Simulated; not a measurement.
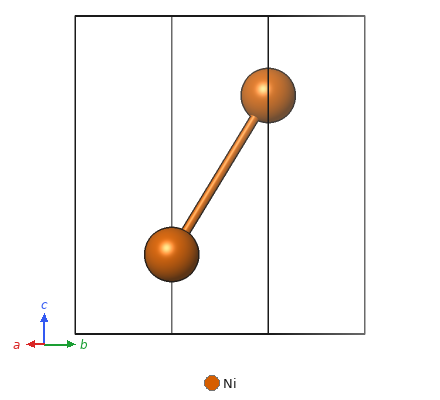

Ni (P6_3/mmc, No. 194): the end point of a relaxation at fixed volume with DFT PBE, spin-orbit coupling, plane waves, PAW; the starting structure was generated, so it need not be a known form of this composition.

Space group P6_3/mmc (No. 194). a = 2.484 Å, b = 2.484 Å, c = 4.089 Å, α = 90.00°, β = 90.00°, γ = 120.00°
```tsv
atom	site	symmetry	x	y	z
Ni	2d	-6m2	0.3333	0.6667	0.7500
```

### What will a dark-field STEM-like image along [210] show? Simulation: incoherent imaging, intensity Z^1.6 per atom, probe width 0.62 Å, thin sample. The probe carries 25 % of its weight in a tail 2.5 times as wide. The display is stretched by a gamma of 0.65; percentages refer to the linear signal. Shot noise was added.

The columns repeat on a rectangular net of 1.24 × 2.04 Å (plane group p2mm). All columns are alike (Ni). The shortest distance between visible columns is 1.24 Å in projection. Along the beam the structure repeats every 4.30 Å (by the cell; the image doesn't show it).

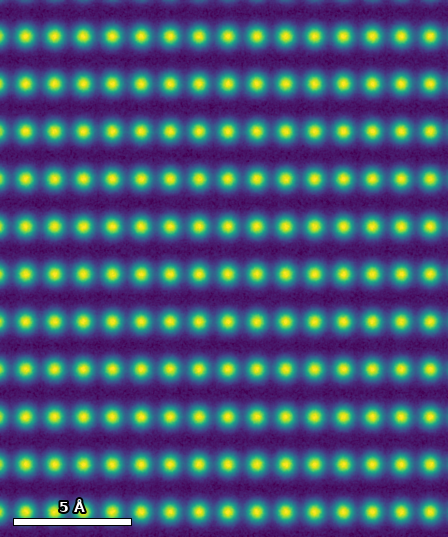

The simulated image.

The PBE fixed-volume relaxation with spin-orbit coupling behind this (2 atoms in its input) needed 76 s of wall time on 4 threads (processor not recorded). Launch command: `dft run input.yaml --threads 4 --pin off --max-ram 8192MiB --backend cpu --events-out ev --progress --plain --runs-dir out`. The program was a development build.
